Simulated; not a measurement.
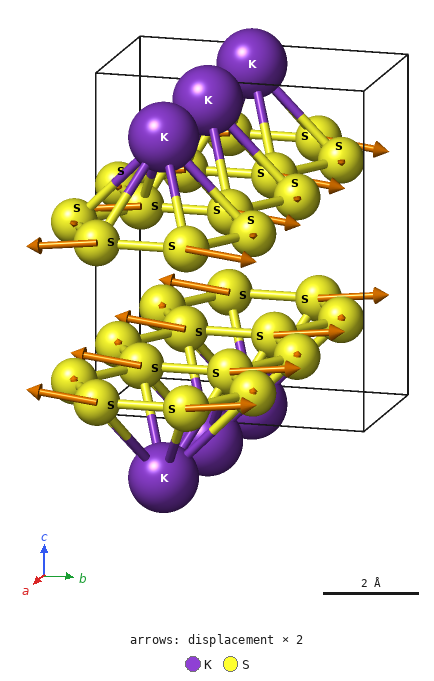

A relaxation of solid KS8 (a generated structure, set up in Pmmm) (coarse preliminary run). The starting structure is drawn; orange arrows show the displacements (the part carried along by the change of the cell is left out), magnified 2 times.

The picture is a ball-and-stick view of the cell of the calculation, repeated 3 × 1 × 1 with one cell outlined, seen slightly off an axis.

All numbers below come from DFT PBE+D3(BJ), scalar-relativistic, plane waves, PAW.

The input:
```yaml
crystal:
  lattice:
    - [3.39318276, 0.0, 0.0]
    - [0.0, 5.877165, 0.0]
    - [0.0, 0.0, 7.39294071]
  atoms:
    - { symbol: K, position: [0.5, 0.5, 0.0] }
    - { symbol: S, position: [0.5, 0.16666667, 0.73434518] }
    - { symbol: S, position: [0.0, 0.66666667, 0.73434518] }
    - { symbol: S, position: [0.0, 0.33333333, 0.73434518] }
    - { symbol: S, position: [0.5, 0.83333333, 0.73434518] }
    - { symbol: S, position: [0.0, 0.33333333, 0.26565482] }
    - { symbol: S, position: [0.5, 0.83333333, 0.26565482] }
    - { symbol: S, position: [0.5, 0.16666667, 0.26565482] }
    - { symbol: S, position: [0.0, 0.66666667, 0.26565482] }
basis:
  ecutwfc: 420
kpoints:
  mp_grid: { grid: [6, 4, 4] }
hamiltonian:
  xc: pbe
  dispersion: d3bj
scf:
  occupations: { method: gaussian, width: 0.1 }
  lower_state_search: "off"
output:
  forces: true
  stress: true
  eigenvalues: true
relax:
  adjacent_minimum: "off"
  f_tol: 0.04
  max_steps: 70
  cell: { stress_tol: 0.4 }
```

Launched with:
```bash
dft run input.yaml --threads 1 --pin off --max-ram 2560MiB --backend cpu --events-out ev --progress --plain --runs-dir out
```

Atoms of which element are displaced furthest, and by how much?

Sulfur: up to 0.78 Å, against 0.00 Å for potassium.

Describe the change and its energy.

Over 21 accepted moves (23 points after the start) the energy falls by 12.891 eV per cell of the calculation. Largest force component: 1.1 eV/Å at the start, 0.0027 eV/Å at the end. Pressure: 49.95 GPa at the start and 0.06 GPa at the end. The SCF was repeated twice at an unchanged geometry on a basis and grid sized afresh for the cell, which shifted the energy by 0.180 eV per cell of the calculation at most. The largest moves relative to the cell, 0.78 Å, are those of S3, S4, S6 and S9. S6 goes roughly along −b. K stays in place. The drawn cell changes as follows: a 3.393 → 4.204 Å (+23.9 %), b 5.877 → 8.042 Å (+36.8 %), c 7.393 → 6.359 Å (−14.0 %); the volume changes by +45.8 %. Some distances before and after: S3–S4 1.959 → 4.234 Å, K1–K1 3.393 → 4.204 Å, S2–S5 1.959 → 2.660 Å, K1–S3 2.774 → 3.474 Å. Near contacts open, among them: S2–S5 (1.96 → 2.66 Å), S3–S4 (1.96 → 4.23 Å), S6–S9 (1.96 → 4.23 Å), S7–S8 (1.96 → 2.66 Å). Bond angles that change, for instance: S4–S2–S4 120.0° → 149.4°, K1–S2–S4 69.3° → 77.6°, K1–S4–S2 69.3° → 64.6°. The space group stays Pmmm (No. 47).

Time and hardware: the PBE+D3(BJ) cell relaxation behind this (9 atoms in its input) took 11 min of wall time on one thread of Intel Xeon at 2.5 GHz (Skylake/Cascade Lake), with a peak memory of 0.58 GiB. The host was shared with other jobs. The program was a development build.
